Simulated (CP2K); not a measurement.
# Si: geometry relaxation (part 2 of 4)

Continued. System: Si (4 atoms in the cell). Method: DFTB (no charge self-consistency), tables shipped with the program (CP2K 2026.2); 5×5×5 k-mesh. The structure was built on a prototype by a generator. The geometry comes from this level: r2SCAN.

Geometry of the input (Å; fractional positions):
```
3.8321  0.0000  0.0000
-1.9161  3.3187  0.0000
0.0000  0.0000  6.3412
Si 0.3333  0.6667  0.0006
Si 0.6667  0.3333  0.5006
Si 0.3333  0.6667  0.3744
Si 0.6667  0.3333  0.8744
```

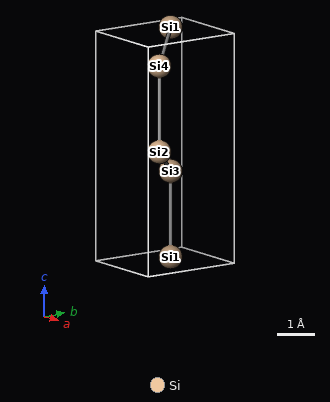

The starting structure (ball-and-stick view of the cell of the calculation, seen slightly off an axis; atoms are numbered from 1 in the order of the input).

Log, continued:
```
 STRESS| Analytical stress tensor [bar]
 STRESS|                        x                   y                   z
 STRESS|      x       -2.47187481416E+04   5.68829439488E+02  -3.77900101085E-06
 STRESS|      y        5.68829439488E+02  -2.40614923578E+04   1.11593642957E-06
 STRESS|      z       -3.77900101085E-06   1.11593642957E-06  -3.98512324110E+04
 STRESS| 1/3 Trace                                            -2.95438243034E+04
 STRESS| Determinant                                          -2.36894217447E+13

 STRESS| Eigenvectors and eigenvalues of the analytical stress tensor [bar]
 STRESS|                        1                   2                   3
 STRESS| Eigenvalues  -3.98512324110E+04  -2.50470549668E+04  -2.37331855325E+04
 STRESS|      x           0.000000000253      0.866095943660      0.499877801443
 STRESS|      y          -0.000000000080     -0.499877801443      0.866095943660
 STRESS|      z           1.000000000000     -0.000000000259     -0.000000000057

 SPGR STRESS| Symmetrized stress tensor [GPa]
 SPGR STRESS|                        x                   y                   z
 SPGR STRESS|      x       -2.43976756505E+00   1.38029446810E-03   3.58340717820E-27
 SPGR STRESS|      y        1.38029446810E-03  -2.43817269539E+00   2.12749947775E-26
 SPGR STRESS|      z        3.58340717820E-27   2.12749947775E-26  -3.98512324110E+00
 SPGR STRESS| 1/3 Trace                                            -2.95435450051E+00
 SPGR STRESS| Determinant                                          -2.37057955373E+01

 SPGR STRESS| Eigenvectors and eigenvalues of the symmetrized stress tensor [GPa]
 SPGR STRESS|                        1                   2                   3
 SPGR STRESS| Eigenvalues  -3.98512324110E+00  -2.44056421777E+00  -2.43737604267E+00
 SPGR STRESS|      x          -0.000000000000      0.866096217150      0.499877327591
 SPGR STRESS|      y          -0.000000000000     -0.499877327591      0.866096217150
 SPGR STRESS|      z           1.000000000000     -0.000000000000      0.000000000000

 OPT| **************************************************************************
 OPT| Step number                                                              1
 OPT| Optimization method                                                   BFGS
 OPT| Total energy [hartree]                                       -5.0615100406
 OPT| Internal pressure [bar]                                  -29543.5450051477
 OPT| Effective energy change [hartree]                            -0.0001519481
 OPT| Predicted energy change [hartree]                            -0.0000802234
 OPT| Scaling factor                                                0.0000000000
 OPT| Step size                                                     0.0081885641
 OPT| Trust radius                                                  0.4724315332
 OPT| Decrease in energy                                                     YES
 OPT| Used time [s]                                                        0.155
 OPT|
 OPT| Maximum step size                                             0.0081885641
 OPT| Convergence limit for maximum step size                       0.0030000000
 OPT| Maximum step size is converged                                          NO
 OPT|
 OPT| RMS step size                                                 0.0029855836
 OPT| Convergence limit for RMS step size                           0.0015000000
 OPT| RMS step size is converged                                              NO
 OPT|
 OPT| Maximum gradient                                              0.0071805524
 OPT| Convergence limit for maximum gradient                        0.0003000000
 OPT| Maximum gradient is converged                                           NO
 OPT|
 OPT| RMS gradient                                                  0.0026845766
 OPT| Convergence limit for RMS gradient                            0.0003000000
 OPT| RMS gradient is converged                                               NO
 OPT|
 OPT| Pressure deviation [bar]                                 -29543.5450051477
 OPT| Pressure tolerance [bar]                                    300.0000000000
 OPT| Pressure is converged                                                   NO
 OPT| **************************************************************************
 OPT| Estimated peak process memory after this step [MiB]                    201

 --------------------------
 OPTIMIZATION STEP:      2
 --------------------------

 CELL| Volume [angstrom^3]:                                            78.409079
 CELL| Vector a [angstrom]:       3.795     0.000     0.000   |a| =     3.795455
 CELL| Vector b [angstrom]:      -1.916     3.276     0.000   |b| =     3.795503
 CELL| Vector c [angstrom]:       0.000    -0.000     6.305   |c| =     6.305349
 CELL| Angle (b,c), alpha [degree]:                                    90.000000
 CELL| Angle (a,c), beta  [degree]:                                    90.000000
 CELL| Angle (a,b), gamma [degree]:                                   120.319364
 CELL| Numerically orthorhombic:                                              NO
 CELL| Periodicity                                                           XYZ

 Extrapolation method: ASPC

 Number of electrons:                                                         16
 Number of occupied orbitals:                                                  8
 Number of molecular orbitals:                                                18

 Number of orbital functions:                                                 36
 Number of independent orbital functions:                                     36

 Diagonalization                       Time:      0.07             -5.0620601868
  Core Hamiltonian energy:                                     -5.18585406653883
  Repulsive potential energy:                                   0.12379387975561
  Dispersion energy:                                            0.00000000000000
  Electronic entropic energy:                                  -0.00000000000000
  Fermi energy:                                                -0.09103587324983

  Total energy:                                                -5.06206018678321

 ENERGY| Total FORCE_EVAL ( QS ) energy [hartree]             -5.062060186783214

 FORCES| Atomic forces [hartree/bohr]
 FORCES|   Atom     x               y               z               |f|
 FORCES|      1  1.50695288E-03 -8.59548331E-04  1.03800695E-03   2.02167968E-03
 FORCES|      2 -1.50695288E-03  8.59548333E-04  1.03800696E-03   2.02167969E-03
 FORCES|      3  1.50695288E-03 -8.59548333E-04 -1.03800696E-03   2.02167969E-03
 FORCES|      4 -1.50695288E-03  8.59548331E-04 -1.03800695E-03   2.02167968E-03
 FORCES| Sum     2.16840434E-19  2.16840434E-19  5.03069808E-17
 FORCES| Total atomic force                                       5.03079155E-17

 STRESS| Analytical stress tensor [bar]
 STRESS|                        x                   y                   z
 STRESS|      x        5.92536338221E+03   6.55907792505E+03  -2.24835187722E-06
 STRESS|      y        6.55907792505E+03   1.35555222707E+04   2.58261472968E-06
 STRESS|      z       -2.24835187722E-06   2.58261472968E-06  -1.68164825227E+04
 STRESS| 1/3 Trace                                             8.88134376736E+02
 STRESS| Determinant                                          -6.27252982975E+11

 STRESS| Eigenvectors and eigenvalues of the analytical stress tensor [bar]
 STRESS|                        1                   2                   3
 STRESS| Eigenvalues  -1.68164825227E+04   2.15253571101E+03   1.73283499419E+04
 STRESS|      x           0.000000000132      0.866828746630      0.498605980726
 STRESS|      y          -0.000000000113     -0.498605980726      0.866828746630
 STRESS|      z           1.000000000000     -0.000000000171      0.000000000033

 SPGR STRESS| Symmetrized stress tensor [GPa]
 SPGR STRESS|                        x                   y                   z
 SPGR STRESS|      x        9.82150071426E-01  -5.45512016466E-03  -8.46883235638E-20
 SPGR STRESS|      y       -5.45512016466E-03   9.75803079543E-01   9.64893270777E-20
 SPGR STRESS|      z       -8.46883235638E-20   9.64893270777E-20  -1.68164825227E+00
 SPGR STRESS| 1/3 Trace                                             9.21016328982E-02
 SPGR STRESS| Determinant                                          -1.61161652528E+00

 SPGR STRESS| Eigenvectors and eigenvalues of the symmetrized stress tensor [GPa]
 SPGR STRESS|                        1                   2                   3
 SPGR STRESS| Eigenvalues  -1.68164825227E+00   9.72665520699E-01   9.85287630269E-01
 SPGR STRESS|      x           0.000000000000      0.498574390332      0.866846916881
 SPGR STRESS|      y          -0.000000000000      0.866846916881     -0.498574390332
 SPGR STRESS|      z           1.000000000000      0.000000000000     -0.000000000000

 OPT| **************************************************************************
 OPT| Step number                                                              2
 OPT| Optimization method                                                   BFGS
 OPT| Total energy [hartree]                                       -5.0620601868
 OPT| Internal pressure [bar]                                     921.0163289820
 OPT| Effective energy change [hartree]                            -0.0005501462
 OPT| Predicted energy change [hartree]                            -0.0006486385
 OPT| Scaling factor                                                0.0000000000
 OPT| Step size                                                     0.0718381508
 OPT| Trust radius                                                  0.4724315332
 OPT| Decrease in energy                                                     YES
 OPT| Used time [s]                                                        0.157
 OPT|
 OPT| Maximum step size                                             0.0718381508
 OPT| Convergence limit for maximum step size                       0.0030000000
 OPT| Maximum step size is converged                                          NO
 OPT|
 OPT| RMS step size                                                 0.0268463050
 OPT| Convergence limit for RMS step size                           0.0015000000
 OPT| RMS step size is converged                                              NO
 OPT|
 OPT| Maximum gradient                                              0.0028344925
 OPT| Convergence limit for maximum gradient                        0.0003000000
 OPT| Maximum gradient is converged                                           NO
 OPT|
 OPT| RMS gradient                                                  0.0011752557
 OPT| Convergence limit for RMS gradient                            0.0003000000
 OPT| RMS gradient is converged                                               NO
 OPT|
 OPT| Pressure deviation [bar]                                    921.0163289820
 OPT| Pressure tolerance [bar]                                    300.0000000000
 OPT| Pressure is converged                                                   NO
 OPT| **************************************************************************
 OPT| Estimated peak process memory after this step [MiB]                    203

 --------------------------
 OPTIMIZATION STEP:      3
 --------------------------

 CELL| Volume [angstrom^3]:                                            78.633737
 CELL| Vector a [angstrom]:       3.800     0.000     0.000   |a| =     3.799630
 CELL| Vector b [angstrom]:      -1.916     3.281     0.000   |b| =     3.799671
 CELL| Vector c [angstrom]:       0.000    -0.000     6.307   |c| =     6.307185
 CELL| Angle (b,c), alpha [degree]:                                    90.000000
 CELL| Angle (a,c), beta  [degree]:                                    90.000000
 CELL| Angle (a,b), gamma [degree]:                                   120.282787
 CELL| Numerically orthorhombic:                                              NO
 CELL| Periodicity                                                           XYZ

 Extrapolation method: ASPC

 Number of electrons:                                                         16
 Number of occupied orbitals:                                                  8
 Number of molecular orbitals:                                                18

 Number of orbital functions:                                                 36
 Number of independent orbital functions:                                     36

 Diagonalization                       Time:      0.07             -5.0620943039
  Core Hamiltonian energy:                                     -5.18491872040366
  Repulsive potential energy:                                   0.12282441647579
  Dispersion energy:                                            0.00000000000000
  Electronic entropic energy:                                  -0.00000000000000
  Fermi energy:                                                -0.09084326408950

  Total energy:                                                -5.06209430392787

 ENERGY| Total FORCE_EVAL ( QS ) energy [hartree]             -5.062094303927870

 FORCES| Atomic forces [hartree/bohr]
 FORCES|   Atom     x               y               z               |f|
 FORCES|      1  1.28598207E-03 -7.34304077E-04  5.17214468E-04   1.56858636E-03
 FORCES|      2 -1.28598207E-03  7.34304079E-04  5.17214462E-04   1.56858636E-03
 FORCES|      3  1.28598207E-03 -7.34304079E-04 -5.17214463E-04   1.56858636E-03
 FORCES|      4 -1.28598207E-03  7.34304077E-04 -5.17214467E-04   1.56858636E-03
 FORCES| Sum     1.38777878E-17  1.81061763E-17  2.94902991E-17
 FORCES| Total atomic force                                       3.72841032E-17

 STRESS| Analytical stress tensor [bar]
 STRESS|                        x                   y                   z
 STRESS|      x        1.26983538663E+03   5.69223020221E+03  -3.45688845370E-06
 STRESS|      y        5.69223020221E+03   7.88394235217E+03   1.86575717866E-06
 STRESS|      z       -3.45688845370E-06   1.86575717866E-06  -1.84591402973E+04
 STRESS| 1/3 Trace                                            -3.10178751948E+03
 STRESS| Determinant                                           4.13303394342E+11

 STRESS| Eigenvectors and eigenvalues of the analytical stress tensor [bar]
 STRESS|                        1                   2                   3
 STRESS| Eigenvalues  -1.84591402973E+04  -2.00627810500E+03   1.11600558438E+04
 STRESS|      x           0.000000000209      0.866703505279      0.498823650137
 STRESS|      y          -0.000000000116     -0.498823650137      0.866703505279
 STRESS|      z           1.000000000000     -0.000000000239     -0.000000000004

 SPGR STRESS| Symmetrized stress tensor [GPa]
 SPGR STRESS|                        x                   y                   z
 SPGR STRESS|      x        4.62784230459E-01  -2.27714653716E-03  -1.53265983270E-19
 SPGR STRESS|      y
[...]
------------------
 OPTIMIZATION STEP:      8
 --------------------------

 CELL| Volume [angstrom^3]:                                            78.403053
 CELL| Vector a [angstrom]:       3.808     0.000     0.000   |a| =     3.808283
 CELL| Vector b [angstrom]:      -1.916     3.291     0.000   |b| =     3.808357
 CELL| Vector c [angstrom]:       0.000    -0.000     6.255   |c| =     6.255347
 CELL| Angle (b,c), alpha [degree]:                                    90.000000
 CELL| Angle (a,c), beta  [degree]:                                    90.000000
 CELL| Angle (a,b), gamma [degree]:                                   120.208404
 CELL| Numerically orthorhombic:                                              NO
 CELL| Periodicity                                                           XYZ

 Extrapolation method: ASPC

 Number of electrons:                                                         16
 Number of occupied orbitals:                                                  8
 Number of molecular orbitals:                                                18

 Number of orbital functions:                                                 36
 Number of independent orbital functions:                                     36

 Diagonalization                       Time:      0.07             -5.0622556729
  Core Hamiltonian energy:                                     -5.18603943591121
  Repulsive potential energy:                                   0.12378376296527
  Dispersion energy:                                            0.00000000000000
  Electronic entropic energy:                                  -0.00000000000000
  Fermi energy:                                                -0.09252389913536

  Total energy:                                                -5.06225567294595

 ENERGY| Total FORCE_EVAL ( QS ) energy [hartree]             -5.062255672945946

 FORCES| Atomic forces [hartree/bohr]
 FORCES|   Atom     x               y               z               |f|
 FORCES|      1  9.40025196E-04 -5.33474147E-04 -1.36467864E-03   1.74085893E-03
 FORCES|      2 -9.40025192E-04  5.33474148E-04 -1.36467864E-03   1.74085893E-03
 FORCES|      3  9.40025191E-04 -5.33474149E-04  1.36467864E-03   1.74085893E-03
 FORCES|      4 -9.40025196E-04  5.33474148E-04  1.36467864E-03   1.74085893E-03
 FORCES| Sum     2.71050543E-17  3.68628739E-18 -2.77555756E-17
 FORCES| Total atomic force                                       3.89697917E-17

 STRESS| Analytical stress tensor [bar]
 STRESS|                        x                   y                   z
 STRESS|      x       -2.77564953121E+03   4.18931462854E+03   2.47569192331E-06
 STRESS|      y        4.18931462854E+03   2.04165134824E+03   9.91053188204E-07
 STRESS|      z        2.47569192331E-06   9.91053188204E-07   2.97240750095E+03
 STRESS| 1/3 Trace                                             7.46136439324E+02
 STRESS| Determinant                                          -6.90111746128E+10
```

Time and hardware: a run of the CP2K calculation behind this (4 atoms in its input) took 2.9 s (wall time) on 2 threads of Intel Xeon 6975P-C (Granite Rapids). The command was `cp2k.psmp -i run.inp`. The host was shared, so the time is rough.
